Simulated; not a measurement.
## ScAlN₂: single-point calculation (part 2 of 2)

Continued. System: ScAlN₂ (R-3m, 4 atoms in the cell). Method: DFT, HSE06, plane waves, PAW, no spin polarisation; cutoff 420 eV, 4×4×4 k-mesh, fixed occupations. The structure was built on a prototype by a generator; it need not be a known phase. The geometry comes from this level: r2SCAN.

Geometry of the input (Å; fractional positions):
```
1.5185  0.8767  4.9154
-1.5185  0.8767  4.9154
0.0000  -1.7534  4.9154
Sc 1.0000  0.0000  0.0000
Al 0.5000  0.5000  0.5000
N  0.2433  0.2433  0.2433
N  0.7567  0.7567  0.7567
```

```
hybrid outer 2: dexx = +3.699e-7 eV, tail = 9.33e-9 eV, Δε = 1.14e-3 eV (about 2.29e-5 eV left of the loop's levels), ΔF = 9.38e-4 eV/Å (tail 4.54e-4)
the search or the solves at the SCF's close seem to have found levels that the self-consistency loop had missed (the run counts 2). By its estimate they hold under 1e-12 electrons; where the run keeps them, the occupations were computed again with them
hybrid SCF converged: 2 outer / 12 inner (+4 warm-up), last move |dexx| = 3.70e-7 eV, tail = 9.33e-9 eV
Stability not checked: this state was not tested for a lower state beside it, because the functional holds exact exchange (a hybrid, or Hartree-Fock), whose exchange loop this test does not read (fock_operator; see scf.lower_state_search)
Free energy (F): -3447.938003 eV
Frozen-core exchange: fock
Harris-Foulkes:  -3447.938003 eV  (|F-HF|=7.19e-10)
Internal energy: -3447.938003 eV  (E = F + TS)
E sigma→0 (E₀):  -3447.938003 eV
Fermi energy:    11.614366 eV
--- Per-component energies (eV) ---
  E_band       = -103.775702
  E_kinetic    = 558.074207
  E_local      = -1102.757857  (includes V_loc(G=0)·N_el)
  E_nonlocal   = 174.618959
  E_hartree    = 391.602675
  E_xc         = -218.259142
  E_vxc        = -255.401523  (∫ρ·V_xc dr)
  E_exx        = -65.636760  (= α·E_x^exact, valence–valence)
  E_paw        = -1662.558420  (= ΣΔE_a)
  E_vpaw       = -130.241898  (= ΣTr[D̂ρ^β])
  E_aug_tail   = 0.000193  (compensation charges beyond the density's cutoff)
  E_ewald      = -1522.770127
  E_core_change = -0.251731  (= ΣΔE_core)
  E_smearing   = -0.000000  (= −TS)
  E_closure    = -0.000000  (closes the sum)
  Σ components = -3447.938003   (vs F -3447.938003, Δ=4.55e-13)
--- Forces (eV/Å), atoms counted from 1 ---
  atom   1  Sc     0.00000000     0.00000000     0.00000000
  atom   2  Al     0.00000000    -0.00000000    -0.00000000
  atom   3  N      0.00000000    -0.00000000     0.11868566
  atom   4  N      0.00000000     0.00000000    -0.11868566
  max |Σ_I F_I| component: 2.12e-30 eV/Å
--- Stress (GPa, compression-positive) ---
       -1.088740       0.000000       0.000000
        0.000000      -1.088740       0.000000
        0.000000       0.000000      -2.370972
  P = ⅓ Tr σ = -1.5162 GPa (-15.162 kbar)
--- Band table (eV; the first three rows and the last of 13) ---
  k-point 0: bands = ["-40.4944", "-17.7734", "-17.2587", "-17.2587", "-5.9192", "-2.8154", "4.6941", "9.1071", "9.1071", "11.2540", "11.2540", "11.6144", "16.1193", "16.3308", "16.3308", "18.0513", "18.6083"]
  k-point 1: bands = ["-40.4389", "-17.6830", "-17.6530", "-17.3413", "-4.8977", "-2.8197", "5.6626", "7.3799", "8.1916", "8.7550", "10.1487", "10.5666", "15.5051", "17.1427", "17.5878", "18.5369", "18.7992"]
  k-point 2: bands = ["-40.3828", "-18.0596", "-17.5487", "-17.4223", "-3.7349", "-2.5815", "5.2553", "5.3724", "7.2601", "8.1794", "9.5567", "10.3995", "15.0154", "18.6777", "18.8543", "18.9993", "19.4926"]
  k-point 12: bands = ["-40.4942", "-17.7920", "-17.2588", "-17.2588", "-5.0421", "-4.1032", "7.3662", "8.1334", "9.5414", "9.5414", "10.6115", "10.6115", "15.9817", "16.5262", "16.5262", "18.5542", "18.5542"]
```

## File rho_z.tsv
```
# z_ang	rho[e/angstrom^3]
# format = dft-planar-average/11
# lattice	1.518465539	0.876686488	4.915386799
# lattice	-1.518465539	0.876686488	4.915386799
# lattice	0.000000000	-1.753372975	4.915386798
# sites	4
# site	21	1.518465539	0.876686488	4.915386799
# site	13	0.000000000	-0.000000000	7.373080198
# site	7	0.000000000	-0.000000000	3.587893173
# site	7	0.000000000	-0.000000000	11.158267223
0.000000	9.056178e-1
0.217448	8.972856e-1
0.434896	8.697349e-1
0.652344	8.186327e-1
0.869792	7.457973e-1
1.087239	6.632101e-1
1.304687	5.859499e-1
1.522135	5.213684e-1
1.739583	4.670605e-1
1.957031	4.185782e-1
2.174479	3.770855e-1
2.391927	3.487135e-1
2.609375	3.387030e-1
2.826823	3.487135e-1
3.044270	3.770855e-1
3.261718	4.185782e-1
3.479166	4.670605e-1
3.696614	5.213684e-1
3.914062	5.859499e-1
4.131510	6.632101e-1
4.348958	7.457973e-1
4.566406	8.186327e-1
4.783854	8.697349e-1
5.001301	8.972856e-1
```

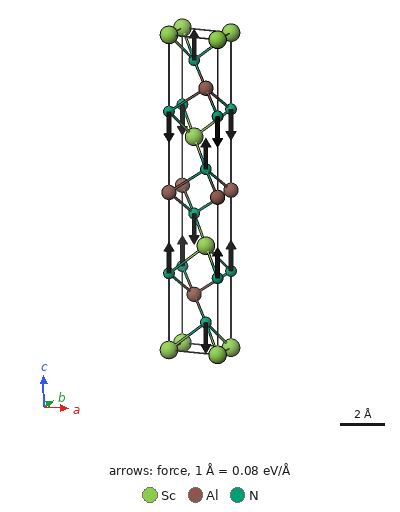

Forces on the atoms as black arrows (ball-and-stick view of the cell 3 times as large as that of the calculation, set on its symmetry axes, seen slightly off an axis). The largest act on N3, N4 (0.12 eV/Å). Atoms are counted from 1 in the order of the input and aren't labelled in the picture. The geometry is not a stationary point of this energy.

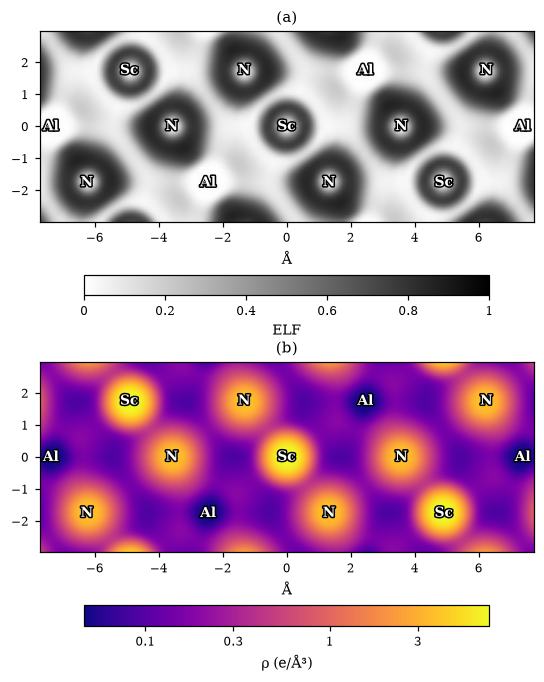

(a) ELF; (b) valence charge density (pseudo) on the (110) plane of the conventional cell. The section cuts through Sc, Al and N sites. Al–N (2.09 Å): ρ is about 0.48 e/Å³ halfway; the ELF is about 0.80 at the midpoint. Sc–N (2.20 Å): the density is about 0.45 e/Å³ at the midpoint; the ELF is about 0.20 at the midpoint. Away from the nuclei the density in this plane falls to 0.09 e/Å³ at its lowest. The strong features right at Sc lie inside the PAW spheres (semicore, d or f shells) and say nothing about bonding. The plotted fields are those of the smooth pseudo-waves, so they aren't physical inside the PAW spheres.

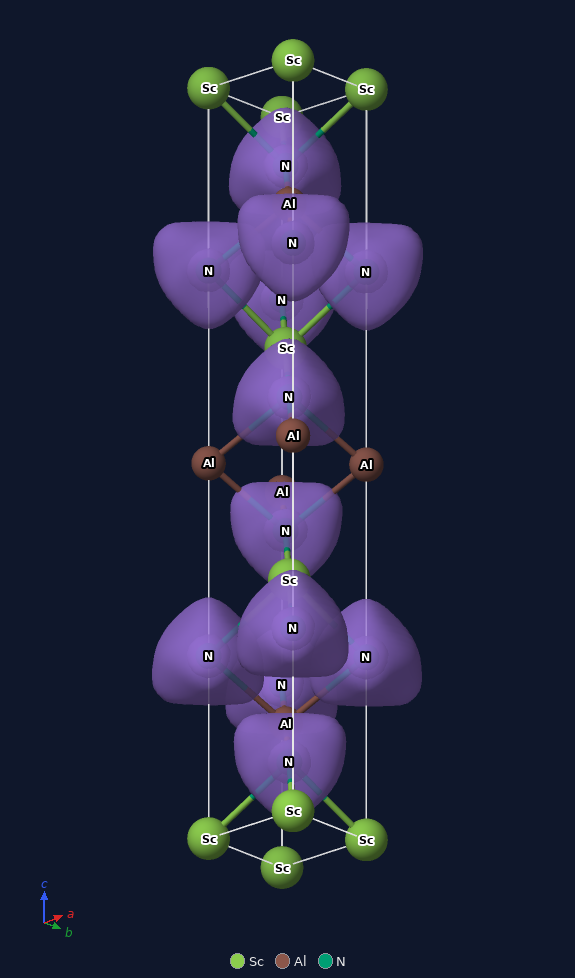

Isosurface of the electron localisation function at 0.65 (purple), seen at an oblique angle. Only the valence region is drawn (cores and ρ < 0.01 e/Å³ removed). Sticks mark near contacts. The outline is the cell set on symmetry axes. Values along some short contacts: Al–N (2.09 Å): the ELF is about 0.80 at the midpoint. Sc–N (2.20 Å): the ELF is about 0.20 at the midpoint.

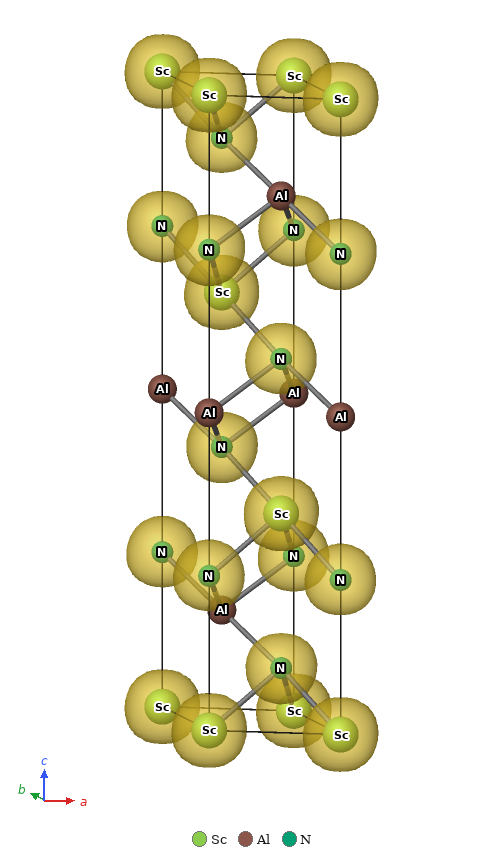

Isosurface of the valence electron density at 0.8 e/Å³ (yellow), seen slightly off an axis. Sticks mark near contacts. The outline is the cell set on symmetry axes. At this value the density breaks into separate islands; it holds about 65 % of the electrons treated as valence (semicore included). It is pinched off along the Al–N (2.09 Å) and Sc–N (2.20 Å) contacts. On the grid the lowest density along these lines, outside the cores, is 0.38 e/Å³ (Al–N, 2.09 Å) and 0.45 e/Å³ (Sc–N, 2.20 Å).

## Summary

```tsv
quantity	value
outcome	converged
space group (tolerance 0.01 Å)	R-3m (166)
electrons treated	24
free energy	−3447.9380 eV
Fermi energy	11.614 eV
gap on the k-point mesh	1.89 eV
pressure	−1.52 GPa
largest force (length of the vector)	0.119 eV/Å
wall time	7 s (CPU time 20 s)
peak memory	0.76 GiB
```

Warnings of the run: the exchange loop's threshold is looser than advised for the stress; the SCF threshold is looser than advised for the printed stress.
